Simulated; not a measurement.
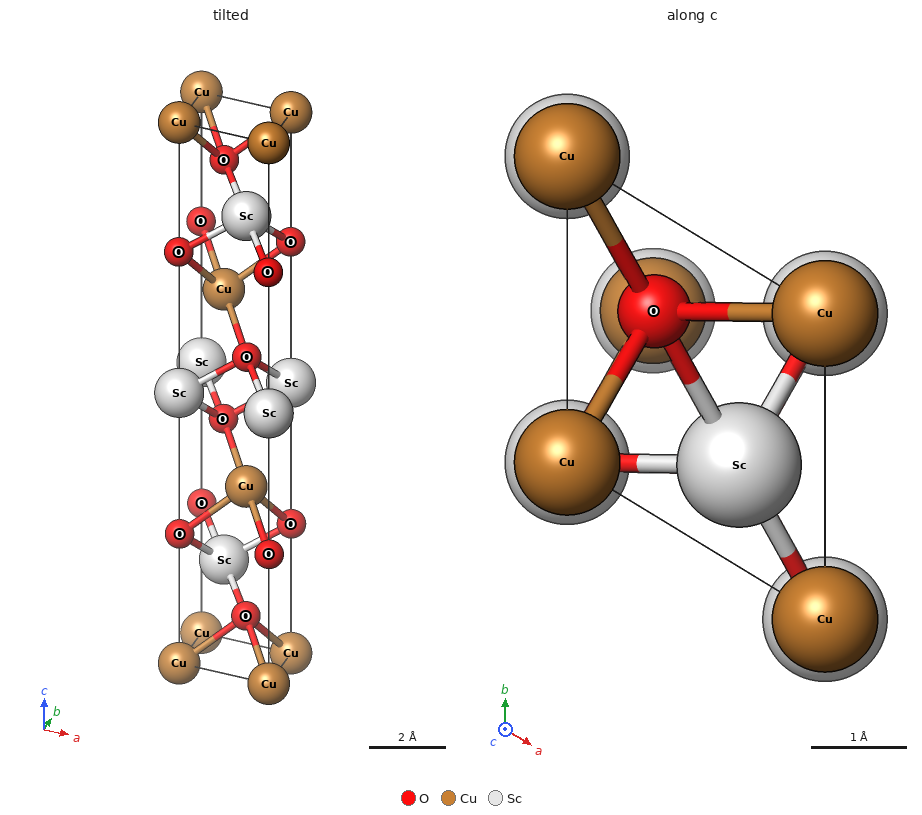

An orthographic ball-and-stick view of the structure, slightly off an axis and along the c axis. The lines enclose the drawn cell (a repeat of the simulation cell); boundary atoms appear with their images.

ScCuO₂, a = 3.177 Å, b = 3.220 Å, c = 14.775 Å, α = 90.00°, β = 90.00°, γ = 121.34°. Strictly the space group is P-1 (No. 2, within 0.01 Å). It is a distorted form of a rhombohedral (trigonal R) structure, space group R-3m (No. 166) within 0.25 Å: α-NaFeO₂ type. Its origin is a structure type filled with these elements by a generator (whether the compound takes this form wasn't checked). The cell was then strained or its atoms displaced on purpose. An electronic-structure calculation with the program was run on it.

This one geometry was computed with an electronic-structure code (DFT, plane waves, PAW) at three levels of theory: HSE06, PBE and r2SCAN. It was relaxed with r2SCAN and then strained.

**Which level gives the highest pressure at this volume, and what does that say about its equilibrium volume?**

Highest: PBE (4.4 GPa), which points to the largest equilibrium volume. Lowest, with the smallest volume: HSE06 (0.5 GPa) and r2SCAN (0.1 GPa). Levels within 0.5 GPa of each other can't be told apart.

**How does the band gap change with the level of theory?**

PBE: a gap of 0.88 eV, indirect; r2SCAN: a gap of 1.31 eV, indirect; HSE06: a gap of 2.86 eV, indirect.

**Collect the results in a table.**

| level | cutoff (eV) | k-mesh of the run's cell | gap (eV) | pressure (GPa) |
| --- | --- | --- | --- | --- |
| HSE06 | 420 | 6×6×6 | 2.86 | 0.5 |
| PBE | 420 | 10×10×10 | 0.88 | 4.4 |
| r2SCAN | 500 | 10×10×10 | 1.31 | 0.1 |

Gaps are taken on the k-mesh or band path of each run.

Wall time of the runs with 4 atoms in the input: PBE single point, 7.2 s; r2SCAN single point, 13 s; HSE06 single point, 75 s. They ran on 4 threads (processor not recorded). Launch command: `dft run input.yaml --threads 4 --pin off --max-ram 3686MiB --backend cpu --events-out ev --progress --plain --runs-dir out`. This isn't a like-for-like benchmark. The program was a development build.
